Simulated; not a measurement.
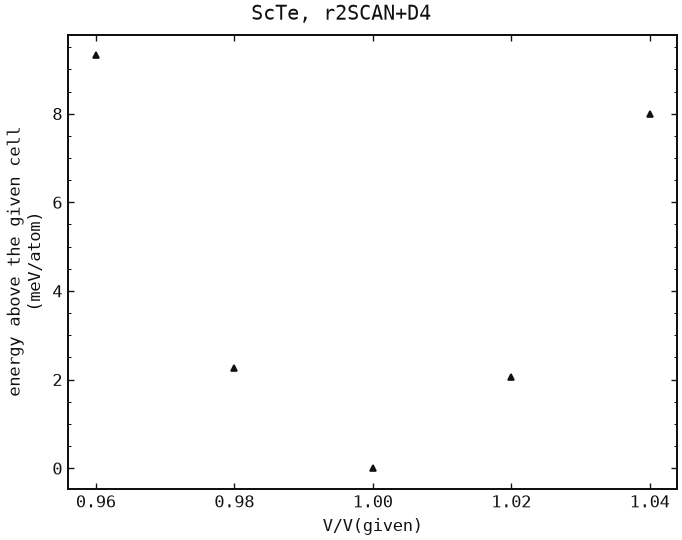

Calculation: plane-wave density functional theory, PAW datasets, Gaussian smearing 0.05 eV: equation of state, the given zero-pressure cell scaled in volume with shape and atoms relaxed. Level: r2SCAN with D4, no spin polarisation. The state reached is without moments.

| setting | value |
| --- | --- |
| exact exchange fraction | 0 |
| fraction rule | fixed |
| exchange screening | 0 1/Å |
| wave cutoff | 500 eV |
| k mesh | 6×6×4 |

Starting cell:
```yaml
crystal:
  lattice:
    - [3.97604, 0.00000, 0.00000]
    - [-1.98802, 3.44335, 0.00000]
    - [0.00000, 0.00000, 7.42270]
  atoms:
    - { symbol: Sc, position: [0.33333, 0.66667, 0.25000] }
    - { symbol: Sc, position: [0.66667, 0.33333, 0.75000] }
    - { symbol: Te, position: [0.00000, 0.00000, 0.00000] }
    - { symbol: Te, position: [0.00000, 0.00000, 0.50000] }
```

Figure. Energy above the given cell against V/V(given) for ScTe, space group P6_3/mmc (No. 194) (cell built by us, not taken from a database).

V(given) is 25.41 Å³/atom.

The energy above the given cell is 9.32 meV/atom at V/V(given) 0.96 and 7.99 meV/atom at 1.04; the lowest computed point is at V/V(given) 1.00 (0.00 meV/atom), and no other minimum shows among the points. The bulk modulus is 67.9 GPa. The bulk modulus pressure slope is 4.14. The gap on the k mesh is 0 eV.

Keep in mind: no spin-orbit coupling, which matters for these elements.

Cost: 5 of the runs behind this (inputs of 4 atoms) needed 12 to 13 s of wall time each (median 13 s), on 4 threads of Arm Neoverse V1. Launch command: `dft run input.yaml --threads 4 --pin off --max-ram 8192MiB --backend cpu --events-out ev --progress --plain --runs-dir out`. The hosts were shared with other jobs. The program was a development build.
